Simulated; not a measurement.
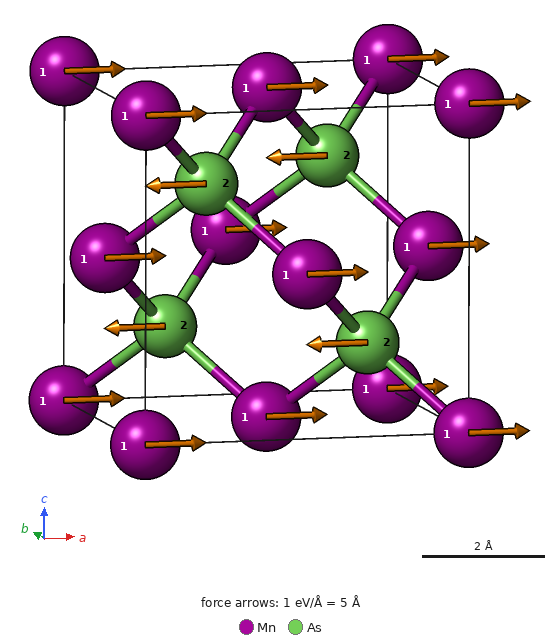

A changed version of crystalline MnAs (built on the zincblende type), with the computed forces as orange arrows. Besides, the cell is strained by +1.0 % along [0 1 −1], −1.0 % along [0 1 1], none along the third axis (volume 0.0 %). The picture is a ball-and-stick view of the conventional cell (4 times the calculation's cell), seen slightly off an axis. Lengths and directions refer to the drawn axes.

All numbers below come from DFT PBEsol, scalar-relativistic, plane waves, PAW. Settings: plane-wave cutoff 420 eV; k-point mesh 12 × 12 × 12; occupations gaussian; smearing width 0.05 eV; collinear spin.

### Where do the forces point?

The atoms keep their fractional coordinates. No relaxation follows. It costs 1.2 meV per atom. Pressure: 0.0 GPa before, 0.1 GPa after. The principal stresses (compression positive) are 1.1 GPa along [0 1 1], 0.1 GPa along a, −0.9 GPa along [0 1 −1]. The largest forces, 0.21 eV/Å, act on Mn1 and As2; on As2 it points along −a. The absolute magnetisation per cell goes from 3.66 to 3.67 μB (net moment 3.28 and 3.29 μB). Among the bonded contacts that change: As–Mn 2.380 → 2.364 to 2.396 Å. The space group (tolerance 0.01 Å) goes from F-43m (No. 216) to Imm2 (No. 44).

Of two timed runs behind this (PBEsol single point; inputs of 2 atoms), the shorter took 12 s of wall time and the longer 43 s, on 4 threads (processor not recorded). The program was a development build.
